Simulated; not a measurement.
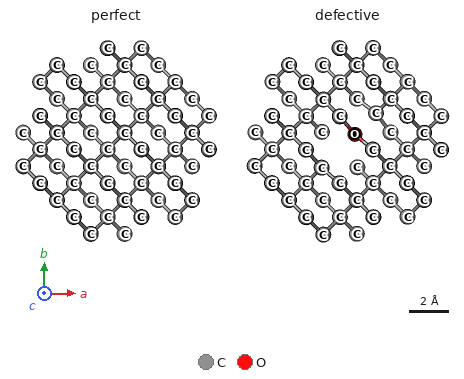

Left: perfect C. Right: the same region with a pair of point defects, after relaxing the atoms in a supercell of 64 sites. A ball-and-stick model of the atoms within 5.1 Å of one point, in a slice 3.4 Å thick across the line of sight, seen along the c axis.

The calculation used DFT, PBEsol, PAW, plane waves. (plane-wave cutoff 420 eV; k-point mesh 1 × 1 × 1; mesh shifted by (0.25, 0.25, 0.25); collinear spin) Fermi-Dirac smearing of 0.01 eV. A uniform background neutralises the charged cell. The axes drawn are those of the host's conventional cell.

> What kind of defect was made?

A carbon atom is taken out (a vacancy) and a carbon atom is replaced by oxygen, the two sites 1.5 Å apart.

The charge state of the cell is −1.

> What does the relaxation do around it?

Around the empty C site the host had 4 C at 1.54 Å; after relaxation the nearest atoms are 1 O at 1.59 Å, 3 C at 1.62 to 1.64 Å. In the host the C atom has 4 C at 1.54 Å; the O atom ends with 2 C at 1.43 Å. Of the host's atoms, a carbon atom moves furthest from its site, by 0.24 Å. The O atom itself moves about 0.26 Å from where it was put, the exact value depending on how a shift of the host is counted. The cell's net moment is 3.00 μB.

Limits of the set-up: the periodic images lie only 7.1 Å apart, so the values are limited by the cell's size; the cell is charged, on a uniform background, and energies carry no finite-size correction.

Time and hardware: the PBEsol relaxation behind this (63 atoms in its input) took 42 s of wall time on 7 threads of Arm Neoverse V2. Launch command: `dft run in.yaml --threads 7 --pin off --max-ram 13300MiB --runs-dir r --events-out ev --progress --plain`. The machine was shared, and the program was a development build.
